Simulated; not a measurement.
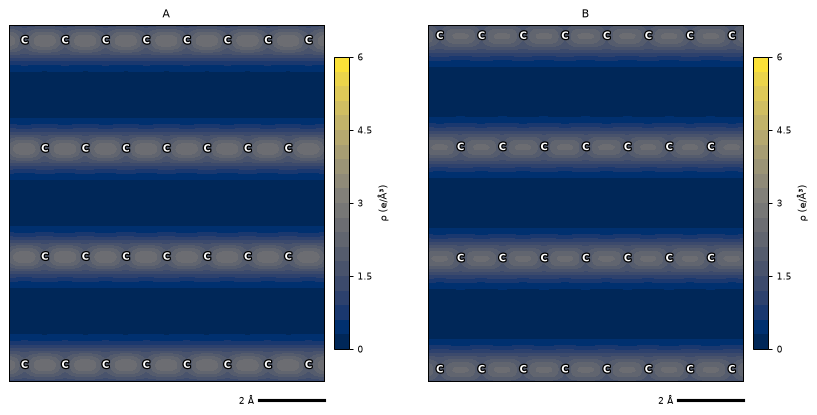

C. The valence pseudo-density of two cells that differ in size, on the (110) plane of each (indices in the axes of the calculation cell), at one length scale and on one colour scale: B has 13.0 Å³ an atom and A 11.9.

The calculation used DFT, PBEsol, plane waves (420 eV) with PAW, scalar-relativistic.

Core electrons are frozen (PAW), and the valence fields are smoothed inside the atomic spheres.

**What changes from the larger cell to the smaller?**

From the larger cell to the smaller, the shortest C–C contact goes from 1.28 to 1.25 Å, and the density at its midpoint from 2.5 to 2.6 e/Å³; the pressure goes from 0.2 to 17 GPa.

Time and hardware: two timed runs behind this (PBEsol equation of state; inputs of 3 atoms) needed 1.6 s of wall time each, on 2 threads of Arm Neoverse V2. The hosts were shared, so the times are rough. The program was a development build.
